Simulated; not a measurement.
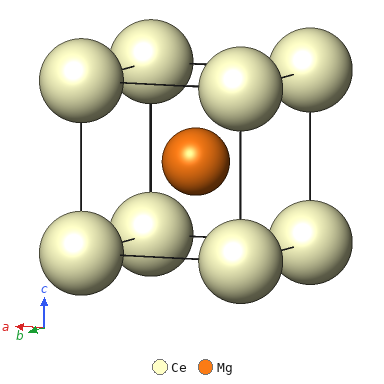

An orthographic spheres-only view of the structure, from a general direction. The parallelepiped is the conventional unit cell.

Lattice parameters: a = 3.936 Å, b = 3.936 Å, c = 3.936 Å, α = 90.00°, β = 90.00°, γ = 90.00°.

**Which compound is drawn?**

CeMg. The cell holds 1 Ce, 1 Mg, counting shared atoms by their share.

**Identify the space group.**

Pm-3m (No. 221), with Ce on 1a and Mg on 1b.

**What structure family is shown?**

Caesium chloride (CsCl, B2) type.

The cell started as a structure type known for this compound. Earlier steps of the study may have refined or changed the cell and positions. It went into a calculation with the program.

Cost: the PBE+U single point behind this (4 atoms in its input) took 28 s of wall time on 2 threads of Arm Neoverse V1, with a peak memory of 0.72 GiB. The host was shared, so the time is rough. The program was a development build.
